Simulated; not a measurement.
System: B (space group Im-3m).

How it was computed, with an electronic-structure code: plane-wave DFT, scalar-relativistic PAW made under PBE with cores redone for the functional, no dispersion; the given relaxed cell is scaled uniformly, energy at zero smearing counts from the unscaled cell, pressure at the given Fermi-Dirac smearing is positive in compression. All runs: no spin polarisation.

```
       setting   value
   wave cutoff  420 eV
smearing width  0.1 eV
```

Settings that differ: BLYP: k mesh 21×21×21; revPBE: k mesh 21×21×21; RPBE: k mesh 31×31×31; V(given) differs: BLYP 6.45 Å³/atom, revPBE 6.23 Å³/atom, RPBE 6.26 Å³/atom.

Predict the energy change per atom against V/V(given), with one curve for each functional. The cases: BLYP; revPBE; RPBE.

The fitted equilibrium volumes, smallest first, are revPBE 6.225, RPBE 6.242, BLYP 6.436 Å³/atom. The fitted bulk moduli, smallest first, are BLYP 174, RPBE 214, revPBE 215 GPa.

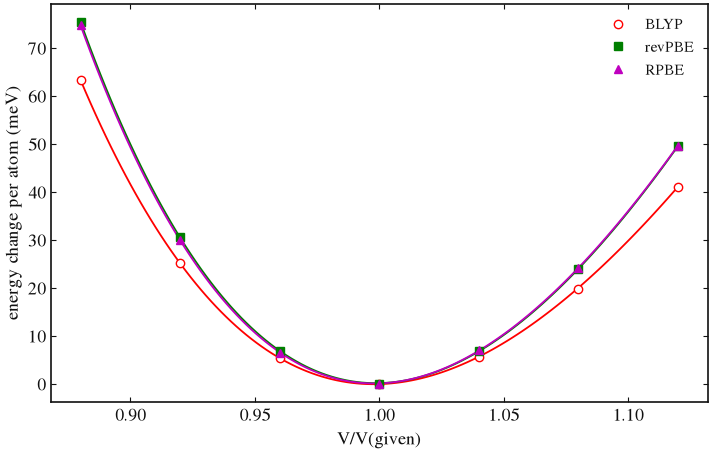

Timing: 21 timed runs behind this needed 0.47 to 1.7 s of wall time each (median 0.71 s), on 2 threads of Arm Neoverse V1 (where recorded). Some hosts were shared, and the program was a development build.
